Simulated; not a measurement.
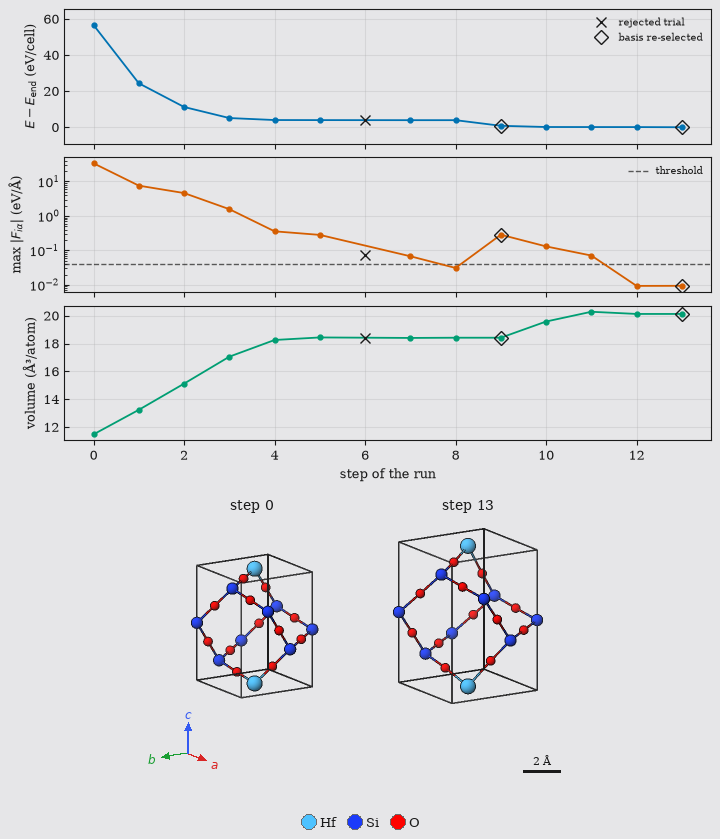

First and last geometry of a relaxation of crystalline HfSi3O8 (a generated structure, set up in P-4m2) (coarse preliminary run), with the history of the run. The picture is a ball-and-stick view of the cell of the calculation, seen from a free direction.

These are results of DFT PBE, scalar-relativistic, plane waves, PAW, not measurements.

The input:
```yaml
crystal:
  lattice:
    - [4.60085867, 0.0, 0.0]
    - [0.0, 4.60085867, 0.0]
    - [0.0, 0.0, 6.50659673]
  atoms:
    - { symbol: Hf, position: [0.5, 0.5, 0.0] }
    - { symbol: Si, position: [0.0, 0.0, 0.5] }
    - { symbol: Si, position: [0.5, 0.0, 0.25] }
    - { symbol: Si, position: [0.0, 0.5, 0.75] }
    - { symbol: O, position: [0.25, 0.0, 0.375] }
    - { symbol: O, position: [0.75, 0.5, 0.875] }
    - { symbol: O, position: [0.75, 0.0, 0.375] }
    - { symbol: O, position: [0.25, 0.5, 0.875] }
    - { symbol: O, position: [0.0, 0.75, 0.625] }
    - { symbol: O, position: [0.5, 0.25, 0.125] }
    - { symbol: O, position: [0.0, 0.25, 0.625] }
    - { symbol: O, position: [0.5, 0.75, 0.125] }
basis:
  ecutwfc: 420
kpoints:
  mp_grid: { grid: [4, 4, 4] }
hamiltonian:
  xc: pbe
scf:
  occupations: { method: gaussian, width: 0.1 }
  lower_state_search: "off"
output:
  forces: true
  stress: true
  eigenvalues: true
relax:
  adjacent_minimum: "off"
  f_tol: 0.04
  max_steps: 70
  cell: { stress_tol: 0.4 }
```

Launched with:
```bash
dft run input.yaml --threads 1 --pin off --max-ram 2560MiB --backend cpu --events-out ev --progress --plain --runs-dir out
```

Did the run converge, and what did it change?

It converged. The largest moves relative to the cell, 0.27 Å, are those of O6, O8, O10 and O12. O10 goes along [0 −1 2]. By element the largest moves are O 0.27 Å, Si 0.23 Å. Hf stays in place. The drawn cell changes as follows: a = b 4.601 → 5.508 Å (+19.7 %), c 6.507 → 7.961 Å (+22.4 %); the volume changes by +75.4 %. Some distances before and after: Hf1–Si3 2.817 → 3.540 Å, Hf1–O10 1.409 → 1.925 Å, Si2–Si3 2.817 → 3.266 Å, Si2–O11 1.409 → 1.632 Å. Among the angles between lasting bonds that change: O6–Hf1–O8 109.5° → 99.3°, O5–Si2–O7 109.5° → 115.8°, O6–Hf1–O10 109.5° → 114.8°. The space group stays P-4m2 (No. 115). Over 10 accepted moves (13 points after the start) the energy falls by 56.596 eV per cell of the calculation. Largest force component: 34 eV/Å at the start, 0.0094 eV/Å at the end. Pressure: 227.52 GPa at the start and 0.11 GPa at the end. The line search rejected the trial step at point 6 of the run, counted from 0. At 2 points the geometry stayed and the basis and grid were re-selected for the new cell (energy shift of 3.114 eV per cell of the calculation at most each time). Cost: 2.1 min on 1 thread of Intel(R) Xeon(R) 6975P-C (Granite Rapids) (shared host), peak memory 0.57 GiB.

| step | E − E(0), meV/atom | largest force component, eV/Å | pressure, GPa | volume, Å³/atom | note |
| --- | --- | --- | --- | --- | --- |
| 0 | 0.00 | 33.6285 | 227.52 | 11.478 |  |
| 1 | -2687.48 | 7.5714 | 119.04 | 13.239 |  |
| 2 | -3781.14 | 4.6151 | 59.45 | 15.121 |  |
| 3 | -4291.71 | 1.5724 | 20.17 | 17.058 |  |
| 4 | -4383.81 | 0.3582 | 2.30 | 18.258 |  |
| 5 | -4386.82 | 0.2821 | -0.14 | 18.441 |  |
| 6 | -4387.14 | 0.0741 | 0.62 | 18.370 | rejected |
| 7 | -4389.97 | 0.0677 | 0.21 | 18.405 |  |
| 8 | -4389.93 | 0.0310 | 0.01 | 18.421 |  |
| 9 | -4649.47 | 0.2858 | 13.15 | 18.421 | same geometry, new basis |
| 10 | -4705.60 | 0.1308 | 3.58 | 19.584 |  |
| 11 | -4707.79 | 0.0710 | -0.95 | 20.286 |  |
| 12 | -4709.14 | 0.0094 | -0.01 | 20.129 |  |
| 13 | -4716.32 | 0.0094 | 0.11 | 20.129 | same geometry, new basis |
